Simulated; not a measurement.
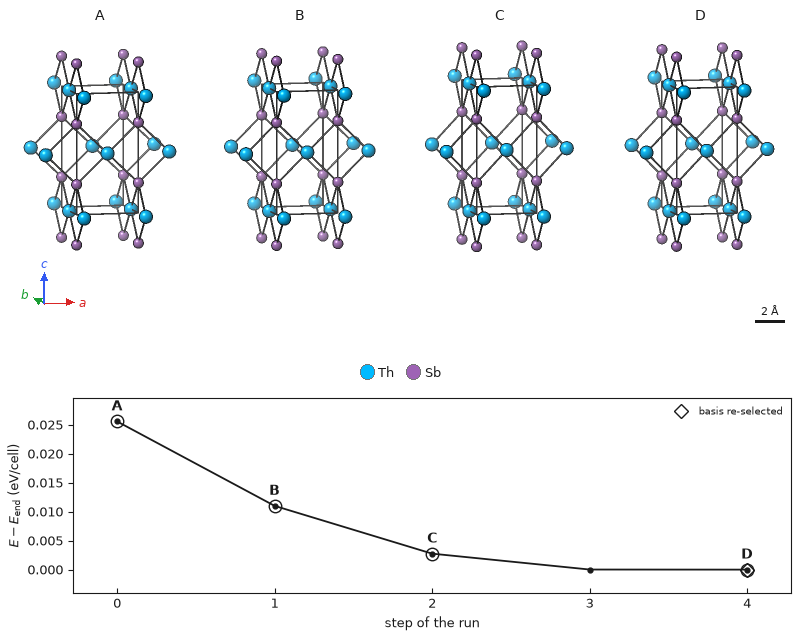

Frames of a relaxation of crystalline ThSb (built on the PtS type) (coarse preliminary run), marked on the history of the run. A ball-and-stick model of the cell of the calculation, seen slightly off an axis.

Case: volume 40.900 Å^3/atom.

All numbers below come from DFT PBEsol, scalar-relativistic, plane waves, PAW. Set-up: plane-wave cutoff 420 eV; k-point mesh 4 × 4 × 4; occupations gaussian; smearing width 0.05 eV; no spin polarisation; cell relaxed at fixed volume; force threshold 0.01 eV/Å; at most 40 steps.

Question: What happens along the run?

Answer: The energy falls by 25.6 meV per cell of the calculation in 3 accepted moves (4 points after the start). All forces vanish by symmetry, so only the cell relaxes. The pressure goes from 0.13 to −1.02 GPa. At 1 point the geometry stayed and the basis and grid were re-selected for the new cell (energy shift of less than 0.05 meV per cell of the calculation at most each time). The atoms keep their places relative to the cell (all moves are under 0.005 Å). The drawn cell changes at constant volume: a = b 4.404 → 4.310 Å (−2.1 %), c 8.436 → 8.806 Å (+4.4 %). Near-neighbour distances that change, for instance: Sb–Th 3.049 → 3.081 Å. Among the angles between lasting bonds that change: Sb–Th–Sb 87.5° → 91.2°, Sb–Th–Sb 92.5° → 88.8°, Th–Sb–Th 92.5° → 88.8°. The space group stays P4_2/mmc (No. 131). Energy changes below include the shifts from bases selected anew. From step 0 to 1: energy −14.6 meV per cell of the calculation. From step 1 to 2: energy −8.2 meV per cell of the calculation. From step 2 to 4: energy −2.8 meV per cell of the calculation.

```tsv
step	E − E(0), meV/atom	pressure, GPa	note
0	0.00	0.13	
1	-3.64	-0.30	
2	-5.70	-1.40	
3	-6.39	-1.02	
4	-6.39	-1.02	same geometry, new basis
```

Time and hardware: a run of the PBEsol fixed-volume relaxation behind this (4 atoms in its input) needed 19 s (wall time) on 4 threads of Arm Neoverse N1, with a peak memory of 0.54 GiB. Launch command: `dft run input.yaml --threads 4 --pin off --max-ram 4096MiB --backend cpu --events-out ev --progress --plain --runs-dir out`. The host was shared with other jobs. The program was a development build.
